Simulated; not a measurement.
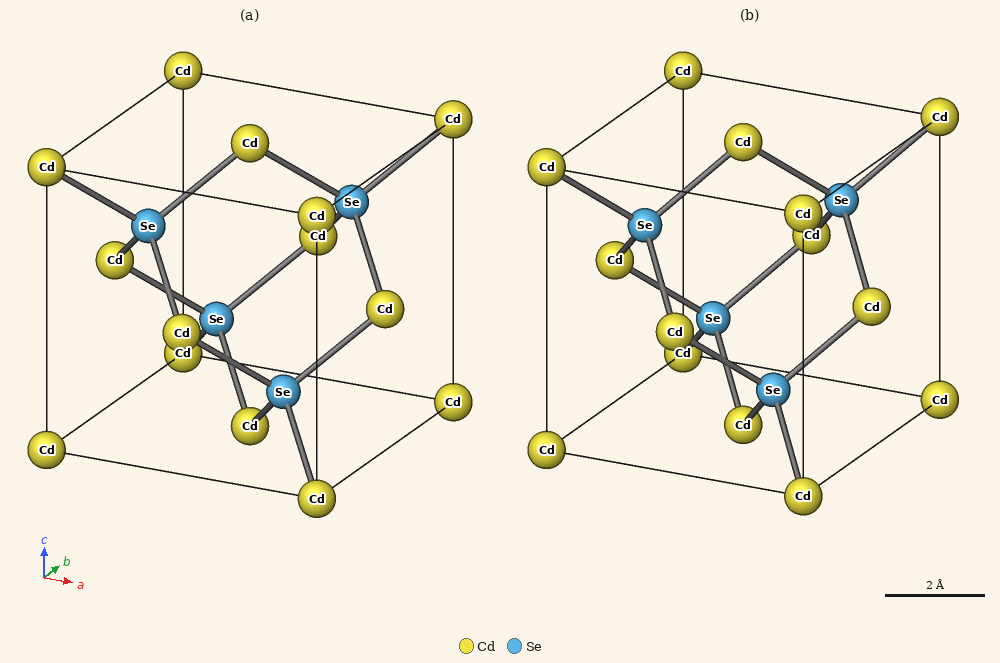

Left: a crystal of CdSe (built on the zincblende type) at its r2SCAN-relaxed geometry. Right: the same structure after one change, at the same scale. A ball-and-stick model of the conventional cell (4 times the calculation's cell), seen from a free direction. Lengths and directions refer to the drawn axes.

The calculation used DFT, HSE06, plane waves, PAW. (plane-wave cutoff 420 eV; k-point mesh 6 × 6 × 6; occupations fixed; no spin polarisation)

What distinguishes the right structure from the left one?

The cell is strained by −5.0 % along a and none across it (volume −5.0 %). The atoms were relaxed with r2SCAN under that strain, and this is a single point on that geometry.

And its effect?

Energy change: +16.9 meV per atom. The pressure goes from 0.2 to 3.1 GPa. The principal stresses (compression positive) are 3.6 GPa along a and 2.9 GPa across it. All forces vanish by symmetry. Near-neighbour distances before and after: Cd–Se 2.657 → 2.613 Å. The space group (tolerance 0.01 Å) goes from F-43m (No. 216) to I-4m2 (No. 119).

Timing: of two timed runs behind this (HSE06 single point; inputs of 2 atoms), the shorter took 3.7 min of wall time and the longer 4.7 min, on 2 threads (processor not recorded). Launch command: `dft run input.yaml --threads 2 --pin off --max-ram 2211MiB --backend cpu --events-out ev --progress --plain --runs-dir out`. The program was a development build.
